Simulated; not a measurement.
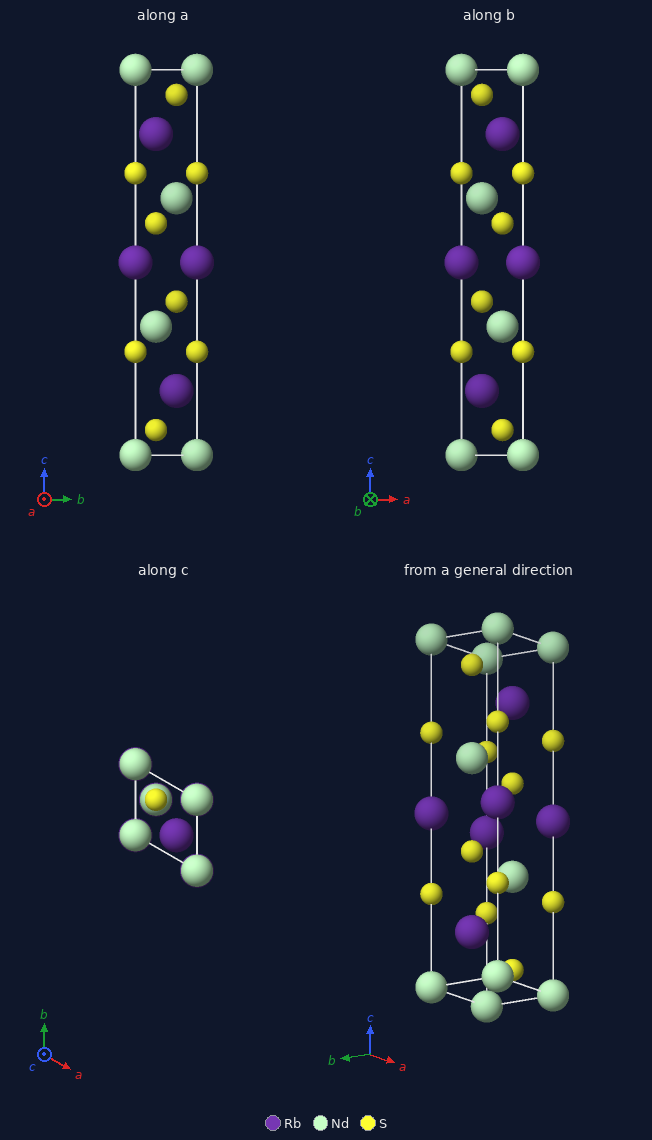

The image is a spheres-only drawing of a crystal, viewed along the a axis, along the b axis, along the c axis and from a general direction. The lines enclose the conventional unit cell; boundary atoms appear with their images.

**Formula?**

RbNdS$_{2}$. The cell holds 3 Rb, 3 Nd, 6 S, counting shared atoms by their share.

**Identify the Bravais lattice.**

Rhombohedral (trigonal R) lattice; the crystal system is trigonal.

**Give the space group.**

R-3m (No. 166), with Rb on 3b, Nd on 3a and S on 6c.

**Which prototype does it follow?**

Α-NaFeO₂ type.

It derives from a structure type known for this compound. It was relaxed at fixed volume with the program, DFT PBE, scalar-relativistic, plane waves, PAW.

The PBE fixed-volume relaxation behind this (4 atoms in its input) took 3.4 min (wall time) on 2 threads (processor not recorded). The program was a development build.
